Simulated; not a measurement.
System: Pt (space group P6_3/mmc).

Computed with an electronic-structure code: plane-wave DFT, scalar-relativistic PAW made under PBE with cores redone for the functional, no dispersion; the given relaxed cell is scaled uniformly, energy at zero smearing counts from the unscaled cell, pressure at the given Fermi-Dirac smearing is positive in compression. All runs: no spin polarisation.

- smearing width: 0.1 eV
- k mesh: 15×15×4

Settings that differ: r2SCAN: wave cutoff 500 eV; PBE: wave cutoff 420 eV; V(given) differs: r2SCAN 15.36 Å³/atom, PBE 15.71 Å³/atom.

Predict the pressure against V/V(given), with one curve for each functional. The cases: r2SCAN; PBE.

The fitted equilibrium volumes, smallest first, are r2SCAN 15.34, PBE 15.69 Å³/atom. The fitted bulk moduli, smallest first, are PBE 245, r2SCAN 268 GPa. For r2SCAN, the pressure falls from 48.12 GPa at V/V(given) 0.88 to −22.14 GPa at 1.12, and changes sign near 1.00. For PBE, the pressure falls from 44.04 GPa at V/V(given) 0.88 to −20.19 GPa at 1.12, and changes sign near 1.00.

r2SCAN:
```json
{"V/V(given)": "0.88", "pressure (GPa)": "48.12"}
{"V/V(given)": "0.92", "pressure (GPa)": "27.86"}
{"V/V(given)": "0.96", "pressure (GPa)": "12.15"}
{"V/V(given)": "1.00", "pressure (GPa)": "-0.02"}
{"V/V(given)": "1.04", "pressure (GPa)": "-9.42"}
{"V/V(given)": "1.08", "pressure (GPa)": "-16.64"}
{"V/V(given)": "1.12", "pressure (GPa)": "-22.14"}
```

PBE:
```json
{"V/V(given)": "0.88", "pressure (GPa)": "44.04"}
{"V/V(given)": "0.92", "pressure (GPa)": "25.48"}
{"V/V(given)": "0.96", "pressure (GPa)": "11.10"}
{"V/V(given)": "1.00", "pressure (GPa)": "-0.02"}
{"V/V(given)": "1.04", "pressure (GPa)": "-8.60"}
{"V/V(given)": "1.08", "pressure (GPa)": "-15.18"}
{"V/V(given)": "1.12", "pressure (GPa)": "-20.19"}
```

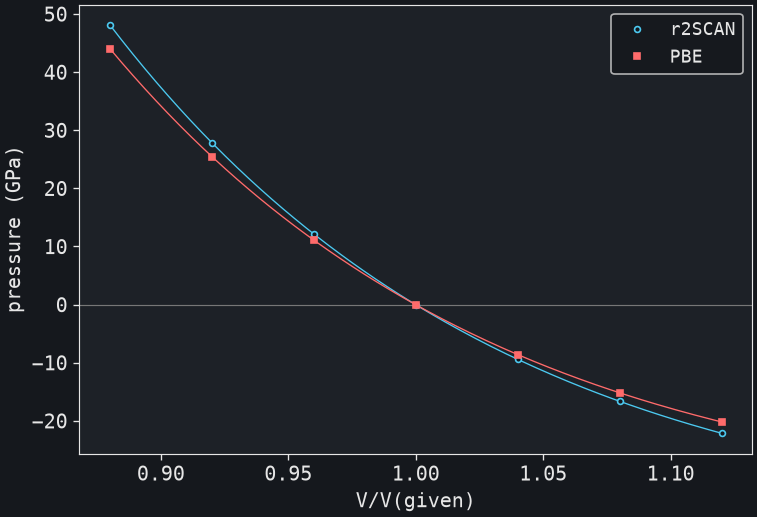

Wall-clock times with 4 atoms in the input: PBE equation of state (7 runs), 7.1 to 18 s each; r2SCAN equation of state (7 runs), 24 to 33 s each. They ran on one thread of Intel Xeon Platinum 8259CL (Skylake/Cascade Lake). Launch command: `dft run input.yaml --threads 1 --pin off --max-ram 3584MiB --backend cpu --events-out ev --progress --plain --runs-dir out`. Each time covers all that its run computed. The hosts were shared, and the program was a development build.
